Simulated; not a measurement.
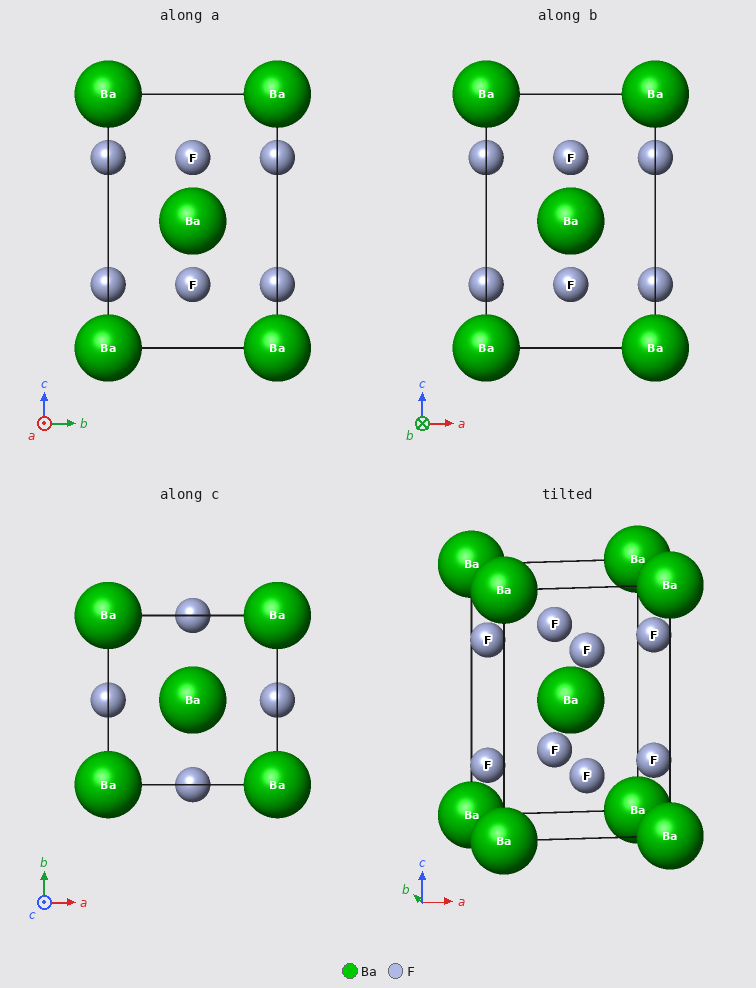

Shown here is a spheres-only view of the crystal, taken along the a axis, along the b axis, along the c axis and slightly off an axis. The conventional unit cell is drawn as a box.

Lattice parameters: a = 4.2486 Å, b = 4.2486 Å, c = 6.3769 Å, α = 90.000°, β = 90.000°, γ = 90.000°.

From the views, write a CIF with its space group and independent sites.

Answer.
```cif
data_structure
_symmetry_space_group_name_H-M 'I 4/m m m'
_symmetry_Int_Tables_number 139
_cell_length_a 4.2486
_cell_length_b 4.2486
_cell_length_c 6.3769
_cell_angle_alpha 90.000
_cell_angle_beta 90.000
_cell_angle_gamma 90.000
_cell_volume 115.11
loop_
_atom_site_label
_atom_site_type_symbol
_atom_site_symmetry_multiplicity
_atom_site_Wyckoff_symbol
_atom_site_fract_x
_atom_site_fract_y
_atom_site_fract_z
_atom_site_occupancy
Ba1 Ba 2 a 0.0000 0.0000 0.0000 1
F1 F 4 d 0.0000 0.5000 0.2500 1
```

It goes back to a structure type filled with these elements by a generator (whether the compound takes this form wasn't checked). The cell was then strained or its atoms displaced on purpose. It went into a calculation with the program.

Time and hardware: the r2SCAN single point behind this (3 atoms in its input) took 3.7 s of wall time on 2 threads of AMD EPYC 7R13 (Zen 3), with a peak memory of 0.64 GiB. The command was `dft run input.yaml --threads 2 --pin off --max-ram 29491MiB --backend cpu --events-out ev --progress --plain --runs-dir out`. The host was shared, so the time is rough. The program was a development build.
